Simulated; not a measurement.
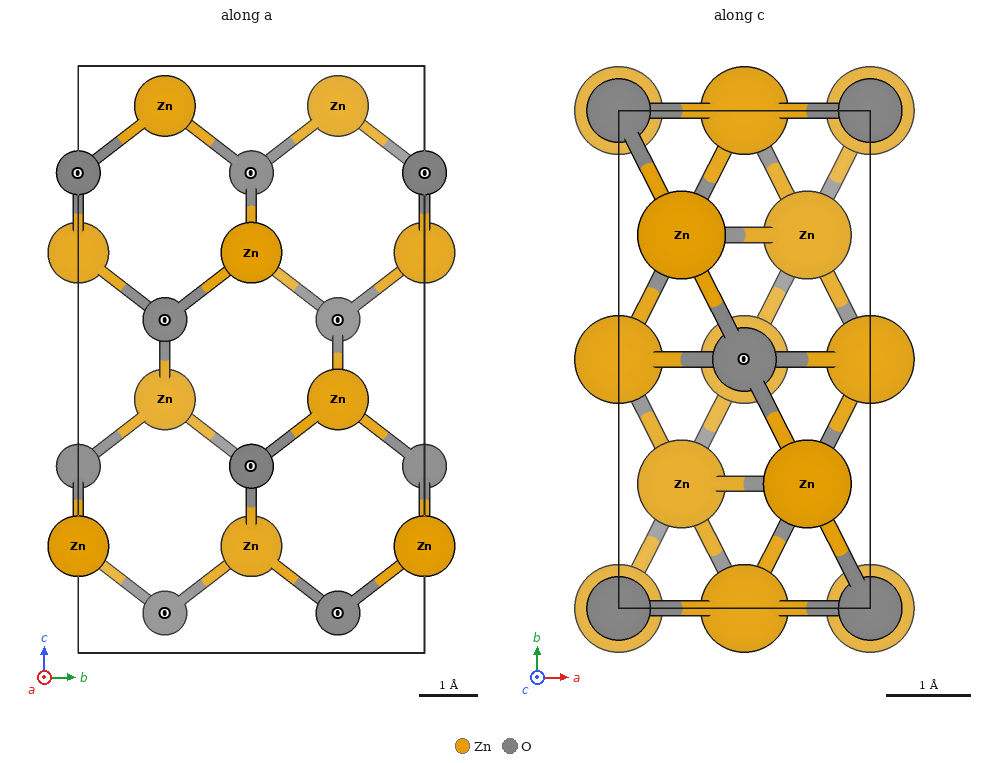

View along the a axis and along the c axis, drawn as a ball-and-stick model. Atoms at the boundary of the conventional unit cell (the box) are drawn once for each face, edge or corner they touch.

ZnO, space group Fdd2 (No. 43), a = 3.03 Å, b = 6.00 Å, c = 10.17 Å, α = 90.00°, β = 90.00°, γ = 90.00°.

Method used: DFT PBE, scalar-relativistic, plane waves, PAW. It ran with wavefunction cutoff 420 eV, k-points about 0.17 Å⁻¹ apart, Gaussian smearing of 0.02 eV, no spin polarisation.

> Does it come out as a metal, or with a gap?

A semiconductor at this level, with a gap of 0.43 eV on the k-mesh (the true edges may lie between mesh points, so the gap can be somewhat smaller).

The structure comes from a structure type filled with these elements by a generator (whether the compound takes this form wasn't checked). It was relaxed at fixed volume with DFT PBE, scalar-relativistic, plane waves, PAW.

Cost: the PBE fixed-volume relaxation behind this (4 atoms in its input) took 3.7 min (wall time) on one thread of Arm Neoverse V1, with a peak memory of 0.71 GiB. The host was shared, and the program was a development build.
